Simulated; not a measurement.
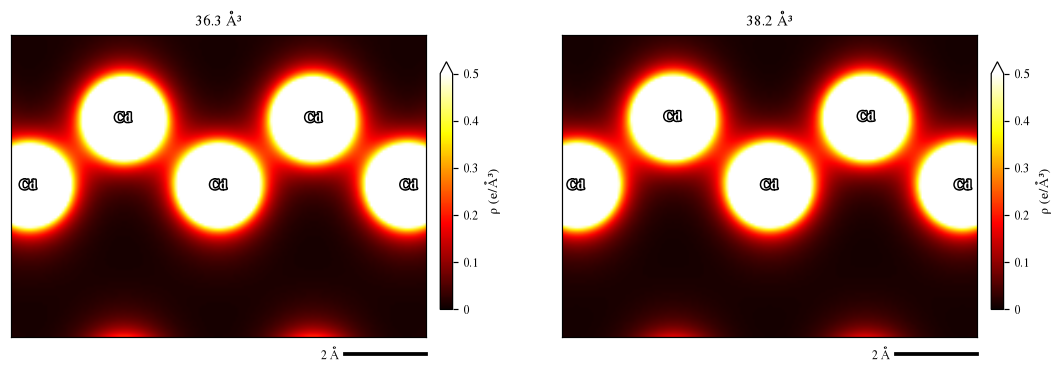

Cd. The valence charge density (pseudo) of cells scaled evenly to different volumes (given per atom above each panel), on the (011̄) plane of each (indices in the axes of the cell below), at one length scale and on one colour scale.

All numbers below come from DFT, PBE, PAW with the program's default frozen-core files, scalar-relativistic.

The density is the valence pseudo-density of a PAW calculation; it isn't the true density close to the nuclei.

The largest cell:

```
Cd
1.0
     0.00000    3.36760    3.36760
     3.36760    0.00000    3.36760
     3.36760    3.36760    0.00000
Cd
2
Cartesian
  0.0000 0.0000 0.0000
  1.6838 1.6838 1.6838
```

| volume (Å³/atom) | Cd–Cd contact in the plane (Å) | ρ at its midpoint (e/Å³) | pressure (GPa) | 
| --- | --- | --- | --- |
| 36.33 | 2.868 | 0.227 | 0.4 | 
| 37.26 | 2.893 | ? | ? | 
| 38.19 | 2.916 | 0.210 | −0.3 | 

Estimate the missing row, and compare with the calculation.

Answer. Over the known rows ln ρ falls by 1.62 per Å of Cd–Cd distance (the line through the two), which gives 0.218 e/Å³ at 2.893 Å; the calculation gives 0.219 e/Å³. For the pressure, a straight line in volume between the neighbouring rows gives 0.1 GPa; the calculation gives 0.0.

Time and hardware: 3 timed runs behind this (inputs of 2 atoms) needed 5.4 to 19 s of wall time each, on one thread of Arm Neoverse V1. Launch command: `dft run input.yaml --threads 1 --pin off --max-ram 2048MiB --backend cpu --events-out ev --progress --plain --runs-dir out`. The hosts were shared with other jobs. The program was a development build.
